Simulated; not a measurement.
CuSbSe$_{4}$

```
Cu Sb Se
1.0
     6.73251    0.00000   -0.03985
     0.00000    3.68053    0.00000
    -1.24336    0.00000    7.59436
Cu Sb Se
1 1 4
Direct
  0.00000 0.00000 0.00000
  0.50000 0.50000 0.00000
  0.43974 0.00000 0.23619
  0.89703 0.50000 0.16084
  0.10297 0.50000 0.83916
  0.56026 0.00000 0.76381
```

Space group P2/m; a cell that goes back to a database of computed crystals (as listed there, or changed since), not necessarily the ambient phase; a generated structure, not necessarily the stable one; not relaxed (largest force 0.3 eV/Å); computed without spin polarisation.

Level of theory: DFT r2SCAN, scalar-relativistic, plane waves, PAW.

Core electrons are frozen (PAW), and the valence fields are smoothed inside the atomic spheres.

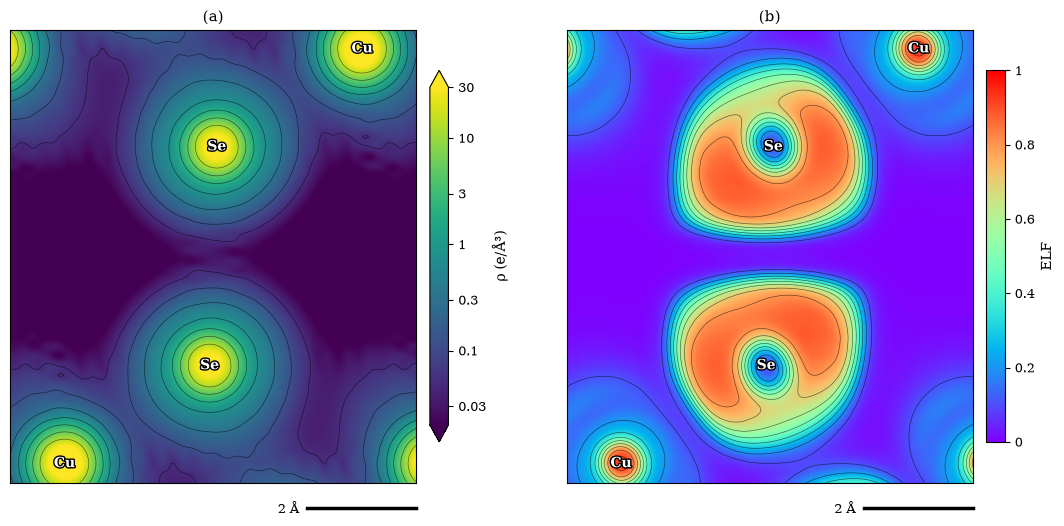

Figure 1. (a) valence charge density (pseudo); (b) electron localisation function on the (010) plane of the conventional cell.

**What does the map show?**

- The section cuts through Cu and Se sites.
- The density dies away to nearly zero in the voids.
- The features right at Cu lie inside the PAW spheres, where the map follows smoothed inner orbitals and isn't to be read closely.

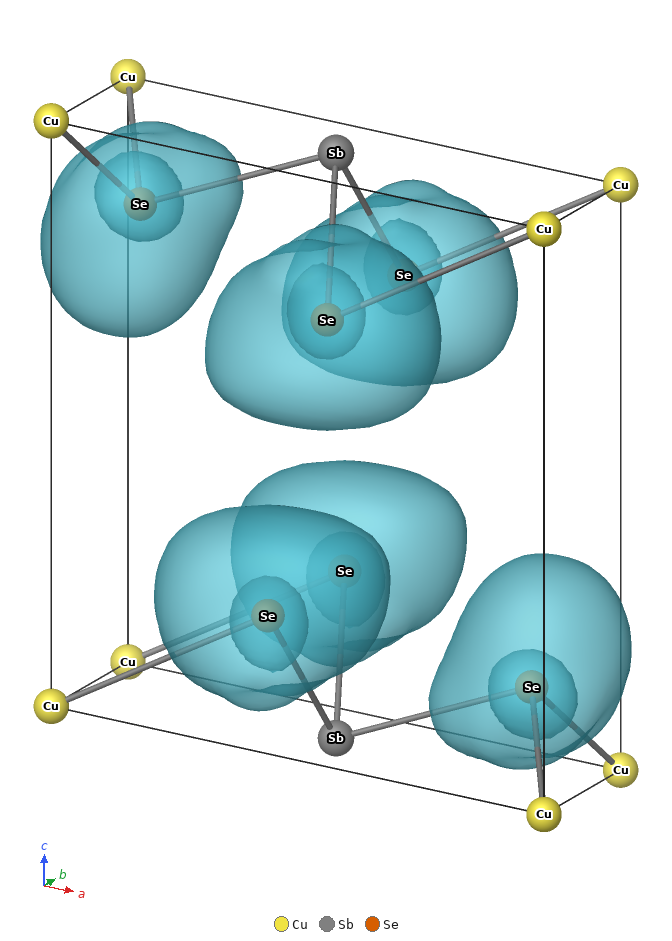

Figure 2. Isosurface of the ELF at 0.65 (cyan), seen slightly off an axis. Core shells and regions of very low density are left out. Sticks mark near contacts.

**Describe the localisation domains.**

At this value the surface marks out two regions on Se in which the atom's valence shell and bonds are merged and two regions wrapped around Se (the valence shell of each), counted in one cell of 6 atoms. Any copies at cell faces, edges or corners count once. Along the contacts the grid gives the following. Cu–Se (2.38 Å): the ELF is about 0.60 at the midpoint. Sb–Se (2.66 Å): the ELF is about 0.65 at the midpoint.

**What Bader charges does the calculation give?**

Electrons move from Cu and Sb towards Se. Bader charges: Cu +0.54, Sb +1.26 and Se −0.55 to −0.36 e.

**Metal or insulator at this level of theory?**

It has no gap at the Fermi level in this calculation; for some compounds with open d or f shells that is a failure of the functional, or of the magnetic order tried, and not a property.

Timing: the r2SCAN single point behind this (6 atoms in its input) took 6.1 min of wall time on one thread of Arm Neoverse V1, with a peak memory of 1.7 GiB. Launch command: `dft run input.yaml --threads 1 --pin off --max-ram 2560MiB --backend cpu --events-out ev --progress --plain --runs-dir out`. The host was shared, so the time is rough. The program was a development build.
